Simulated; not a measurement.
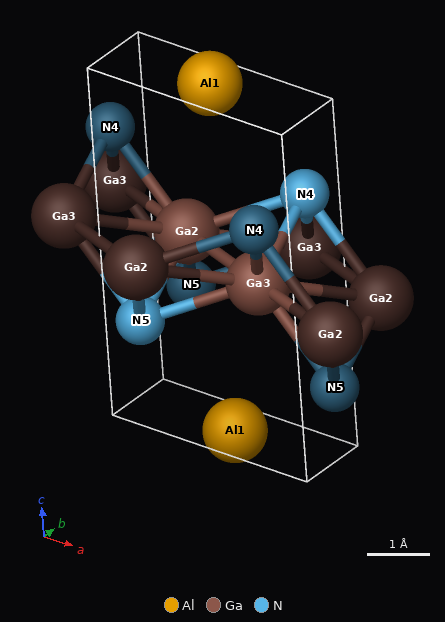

The structure as given in the input (ball-and-stick view of the reduced cell, seen slightly off an axis; neighbours outside the cell are drawn fainter; atoms are numbered from 1 in the order of the input). An atom can appear more than once, as a periodic image.

## What a change does: single-point calculation on AlGa$_{2}$N$_{2}$

System: AlGa$_{2}$N$_{2}$ (Fmmm, 5 atoms in the cell).
Method of the first run: DFT PBE, scalar-relativistic, plane waves, PAW, spin-polarised.

The structure was made by a generator, so it may or may not be a known phase. Text and figures count atoms from 1; the logs count them from 0 in places.

### Input, the first run
```yaml
crystal:
  lattice:
    - [0.0, 2.42181154, 5.81498999]
    - [2.40987709, 0.0, 5.81498999]
    - [2.40987709, 2.42181154, 0.0]
  atoms:
    - { symbol: Al, position: [0.5, 0.5, 0.5] }
    - { symbol: Ga, position: [0.25, 0.25, 0.25] }
    - { symbol: Ga, position: [0.75, 0.75, 0.75] }
    - { symbol: "N", position: [0.1428, 0.1428, 0.8572], spin: 1.0 }
    - { symbol: "N", position: [0.8572, 0.8572, 0.1428], spin: 1.0 }
basis:
  ecutwfc: 420
kpoints:
  mp_grid: { grid: [6, 6, 6] }
hamiltonian:
  xc: pbe
scf:
  occupations: { method: gaussian, width: 0.1 }
  lower_state_search: "off"
output:
  forces: true
  stress: true
  eigenvalues: true
  populations: true
magnetization:
  spin_polarized: true
```

Command:
```bash
dft run input.yaml --threads 1 --pin off --max-ram 2560MiB --backend cpu --events-out ev --progress --plain --runs-dir out
```

Hardware: 1 thread of Intel Xeon @ 2.50GHz (Skylake/Cascade Lake), 189 GiB of memory available, shared host.

### Output, shortened to warnings, some set-up lines, iterations and results (the first run)
```
WARN: the starting moments were not kept: the SCF closed with an absolute magnetisation of 7.3e-6 μB, where they sum to 2 μB in size (2 sites). That is at most 0.1 of that sum. Measured as dr2_m measures the in/out step, that magnetisation stands 4.9e-12 eV from none, at or under the dr2_threshold of 1.0e-7 eV: it is no larger than a step whose dr2_m would equal this threshold. The system may …
Basis set: ecut = 420 eV, 1363 PW (Γ), exchange–correlation on 90×90×48 points (8 copies of the dense FFT grid, shifted against one another)
Symmetry: 8 space group operations
k-points: 46 of 216
Initial density: superposition of atomic densities (chi_scale 0.1, normalization cell, long waves kept (reshape's long-wave potential 0.17 eV rms))
[...]
SCF iter   1: F=—  HF=-8867.015500 eV  |F-HF|=—  |Δ(HF+E_count)|=         —  Δρ=4.48e-2 (↑2.94e-2 ↓4.48e-2)  dr2=2.28e0  dr2_m=5.09e-1  M=0.523 μB ∫|m|=0.639 μB  β_m=0.30  …
SCF iter   2: F=—  HF=-8866.941575 eV  |F-HF|=—  |Δ(HF+E_count)|=   7.39e-2  Δρ=3.17e-2 (↑2.48e-2 ↓3.17e-2)  dr2=1.29e0  dr2_m=3.15e-1  M=0.461 μB ∫|m|=0.545 μB  β_m=0.30  …
SCF iter   3: F=—  HF=-8866.772573 eV  |F-HF|=—  |Δ(HF+E_count)|=   1.69e-1  Δρ=2.22e-2 (↑2.22e-2 ↓1.63e-2)  dr2=2.61e-1  dr2_m=2.06e-1  M=0.390 μB ∫|m|=0.467 μB  β_m=0.30  …
SCF iter   4: F=—  HF=-8866.764404 eV  |F-HF|=—  |Δ(HF+E_count)|=   8.17e-3  Δρ=1.48e-2 (↑1.42e-2 ↓1.48e-2)  dr2=1.65e-2  dr2_m=1.26e-1  M=0.347 μB ∫|m|=0.405 μB  β_m=0.30  …
SCF iter   5: F=—  HF=-8866.800770 eV  |F-HF|=—  |Δ(HF+E_count)|=   3.64e-2  Δρ=1.18e-2 (↑1.10e-2 ↓1.18e-2)  dr2=8.30e-3  dr2_m=7.79e-2  M=0.315 μB ∫|m|=0.357 μB  β_m=0.30  …
[... 9 lines ...]
SCF iter  15: F=—  HF=-8866.862563 eV  |F-HF|=—  |Δ(HF+E_count)|=   4.57e-6  Δρ=1.64e-5 (↑1.46e-5 ↓1.64e-5)  dr2=1.42e-7  dr2_m=1.37e-7  M=0.004 μB ∫|m|=0.004 μB  β_m=0.90  …
SCF iter  16: F=-8866.862564 eV  HF=-8866.862564 eV  |F-HF|=1.84e-8  |Δ(HF+E_count)|=   9.80e-7  Δρ=4.13e-6 (↑2.43e-6 ↓4.13e-6)  dr2=5.76e-8  dr2_m=2.36e-9  M=0.000 μB …
SCF iter  17: F=-8866.862564 eV  HF=-8866.862564 eV  |F-HF|=1.29e-10  |Δ(HF+E_count)|=   6.65e-9  Δρ=7.58e-7 (↑7.48e-7 ↓7.58e-7)  dr2=1.28e-9  dr2_m=1.98e-10  M=-0.000 μB …
SCF iter  18: F=-8866.862564 eV  HF=-8866.862564 eV  |F-HF|=4.37e-11  |Δ(HF+E_count)|=   1.83e-9  Δρ=1.84e-7 (↑1.84e-7 ↓1.76e-7)  dr2=1.62e-10  dr2_m=1.50e-12  M=0.000 μB …
SCF 1 converged in 18 iterations: F = -8866.862564 eV  dr2 = 1.62e-10
SCF converged after 18 iterations
Magnetization: 0.0000 μB (19.5000 up, 19.5000 down)
Absolute magnetization: 0.0000 μB (∫|ρ↑−ρ↓|, with the PAW one-centre terms)
Spin contamination: 0.0000 ħ² per cell (⟨S²⟩ above its minimum at these occupations)
Per-site moments (μB) at R_I (Å): [(1.1929910483102993e-6, 1.2072681380522685), (2.161882218202814e-7, 0.872368258044494), (2.161882218958517e-7, 0.872368258044494), (9.99468358326122e-7, 0.872368258044494), (9.994683582660091e-7, 0.872368258044494)]
Free energy (F): -8866.862564 eV
Harris-Foulkes:  -8866.862564 eV  (|F-HF|=4.37e-11)
Internal energy: -8866.846025 eV  (E = F + TS)
E sigma→0 (E₀):  -8866.854295 eV
Entropy (-TS):   -0.016538 eV (-3.308 meV/atom)
Fermi energy:    9.994669 eV
--- Per-component energies (eV) ---
  E_band       = -79.017860
  E_kinetic    = 506.185310
  E_local      = -5836.913259  (includes V_loc(G=0)·N_el)
  E_nonlocal   = 959.617499
  E_hartree    = 2728.298396
  E_xc         = -296.224593
  E_vxc        = -295.424609  (∫ρ·V_xc dr)
  E_paw        = -4701.583414  (= ΣΔE_a)
  E_vpaw       = -869.080102  (= ΣTr[D̂ρ^β])
  E_aug_tail   = -0.000167  (compensation charges beyond the density's cutoff)
  E_ewald      = -2226.225797
  E_smearing   = -0.016538  (= −TS)
  E_closure    = -0.000000  (closes the sum)
  Σ components = -8866.862564   (vs F -8866.862564, Δ=0.00e0)
--- Forces (eV/Å), atoms counted from 1 ---
  atom   1  Al     0.00000000     0.00000000     0.00000000
  atom   2  Ga     0.00000000     0.00000000     0.00000000
  atom   3  Ga    -0.00000000     0.00000000     0.00000000
  atom   4  N      0.00000000     0.00000000     1.21482492
  atom   5  N      0.00000000     0.00000000    -1.21482492
  max |Σ_I F_I| component: 2.22e-16 eV/Å
--- Stress (GPa, compression-positive) ---
       18.012980       0.000000       0.000000
        0.000000      17.423346       0.000000
        0.000000       0.000000      -4.002783
  P = ⅓ Tr σ = 10.4778 GPa (104.778 kbar)
--- Löwdin populations: 5 sites ---
  site symbol       q [e]    m [muB]
     0     Al      2.5616     0.0000
     1     Ga     12.4778     0.0000
     2     Ga     12.4778     0.0000
     3      N      5.6543     0.0000
     4      N      5.6543     0.0000
  spilling = 0.004469 (of n_electrons = 39.000000)
```

The input of the second run differs as follows (lines with − go, lines with + come):
```diff
-    - { symbol: "N", position: [0.1428, 0.1428, 0.8572], spin: 1.0 }
-    - { symbol: "N", position: [0.8572, 0.8572, 0.1428], spin: 1.0 }
+    - { symbol: "N", position: [0.1428, 0.1428, 0.8572] }
+    - { symbol: "N", position: [0.8572, 0.8572, 0.1428] }
-  populations: true
-magnetization:
-  spin_polarized: true
```

What does this change do to the results?

The energy is the same within 0.01 meV per atom. The SCF takes 7 iterations against 18. On the same kind of shared host the second run took about 0.25 times as long. The two runs start from different initial densities, which also moves the count.

### Output, shortened to warnings, some set-up lines, iterations and results (the second run)
```
Basis set: ecut = 420 eV, 1363 PW (Γ), exchange–correlation on 90×90×48 points (8 copies of the dense FFT grid, shifted against one another)
Symmetry: 8 space group operations
k-points: 46 of 216
Initial density: superposition of atomic densities (neutral atoms: chi_scale 0, normalization atom), corrected by the library's trained network
[...]
SCF iter   1: F=—  HF=-8866.866904 eV  |F-HF|=—  |Δ(HF+E_count)|=         —  Δρ=5.77e-3  dr2=1.60e-2  ethr=1.77e-3  ⟨swp⟩=5.3  Hψ=4818  notcnv=0
SCF iter   2: F=—  HF=-8866.864706 eV  |F-HF|=—  |Δ(HF+E_count)|=   2.20e-3  Δρ=3.15e-3  dr2=8.04e-3  ethr=4.11e-5  ⟨swp⟩=1.5  Hψ=1582  notcnv=0
SCF iter   3: F=—  HF=-8866.862787 eV  |F-HF|=—  |Δ(HF+E_count)|=   1.92e-3  Δρ=5.98e-4  dr2=6.77e-4  ethr=2.06e-5  ⟨swp⟩=2.0  Hψ=1250  notcnv=0
SCF iter   4: F=—  HF=-8866.862641 eV  |F-HF|=—  |Δ(HF+E_count)|=   1.46e-4  Δρ=2.35e-4  dr2=6.87e-5  ethr=1.74e-6  ⟨swp⟩=2.5  Hψ=1958  notcnv=0
SCF iter   5: F=—  HF=-8866.862568 eV  |F-HF|=—  |Δ(HF+E_count)|=   7.36e-5  Δρ=9.81e-5  dr2=6.74e-6  ethr=1.76e-7  ⟨swp⟩=2.0  Hψ=2018  notcnv=0
SCF iter   6: F=—  HF=-8866.862564 eV  |F-HF|=—  |Δ(HF+E_count)|=   4.05e-6  Δρ=3.06e-5  dr2=4.38e-7  ethr=1.73e-8  ⟨swp⟩=2.0  Hψ=2014  notcnv=0
SCF iter   7: F=-8866.862564 eV  HF=-8866.862564 eV  |F-HF|=2.43e-9  |Δ(HF+E_count)|=   1.20e-7  Δρ=4.70e-6  dr2=2.04e-8  ethr=2.56e-10  ⟨swp⟩=7.1  Hψ=5099  notcnv=0
SCF 1 converged in 7 iterations: F = -8866.862564 eV  dr2 = 2.04e-8
SCF converged after 7 iterations
Free energy (F): -8866.862564 eV
Harris-Foulkes:  -8866.862564 eV  (|F-HF|=2.43e-9)
Internal energy: -8866.846025 eV  (E = F + TS)
E sigma→0 (E₀):  -8866.854294 eV
Entropy (-TS):   -0.016539 eV (-3.308 meV/atom)
Fermi energy:    9.994649 eV
--- Per-component energies (eV) ---
  E_band       = -79.021472
  E_kinetic    = 506.185875
  E_local      = -5836.917105  (includes V_loc(G=0)·N_el)
  E_nonlocal   = 959.618354
  E_hartree    = 2728.301416
  E_xc         = -296.224629
  E_vxc        = -295.424647  (∫ρ·V_xc dr)
  E_paw        = -4701.583973  (= ΣΔE_a)
  E_vpaw       = -869.082412  (= ΣTr[D̂ρ^β])
  E_aug_tail   = -0.000167  (compensation charges beyond the density's cutoff)
  E_ewald      = -2226.225797
  E_smearing   = -0.016539  (= −TS)
  E_closure    = 0.000000  (closes the sum)
  Σ components = -8866.862564   (vs F -8866.862564, Δ=0.00e0)
--- Forces (eV/Å), atoms counted from 1 ---
  atom   1  Al     0.00000000     0.00000000    -0.00000000
  atom   2  Ga     0.00000000     0.00000000     0.00000000
  atom   3  Ga     0.00000000     0.00000000     0.00000000
  atom   4  N      0.00000000     0.00000000     1.21488466
  atom   5  N      0.00000000     0.00000000    -1.21488466
  max |Σ_I F_I| component: 2.22e-16 eV/Å
--- Stress (GPa, compression-positive) ---
       18.012892       0.000000       0.000000
        0.000000      17.423257       0.000000
        0.000000       0.000000      -4.002852
  P = ⅓ Tr σ = 10.4778 GPa (104.778 kbar)
```

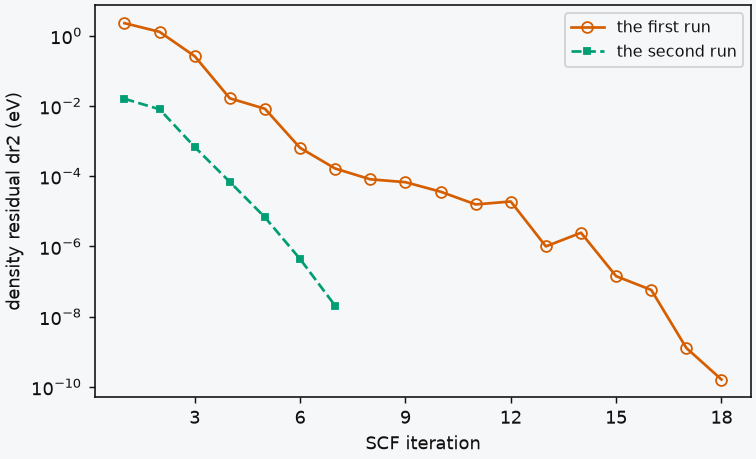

Convergence of the two runs: density residual dr2 against the SCF iteration. The first run takes 18 iterations in all, and the second run takes 7.

### The two runs side by side

| quantity | the first run | the second run |
| --- | --- | --- |
| outcome | converged | converged |
| free energy per atom (eV) | −1773.3725 | −1773.3725 |
| energy per atom, smearing taken to zero (eV) | −1773.3709 | −1773.3709 |
| gap on the mesh (eV) | 0.00 | 0.00 |
| net moment of the cell (μB) | 0.00 | – |
| absolute moment of the cell (μB) | 0.00 | – |
| pressure (GPa) | 10.48 | 10.48 |
| largest force (eV/Å) | 1.215 | 1.215 |
| SCF iterations | 18 | 7 |
| irreducible k-points | 46 | 46 |
| plane waves at Γ | 1363 | 1363 |
| wall time (shared host) | 38 s | 9.5 s |

For the first run: Warnings: starting moments were lost or changed. For the second run: The cell holds an odd number of electrons but the run has no spin polarisation.
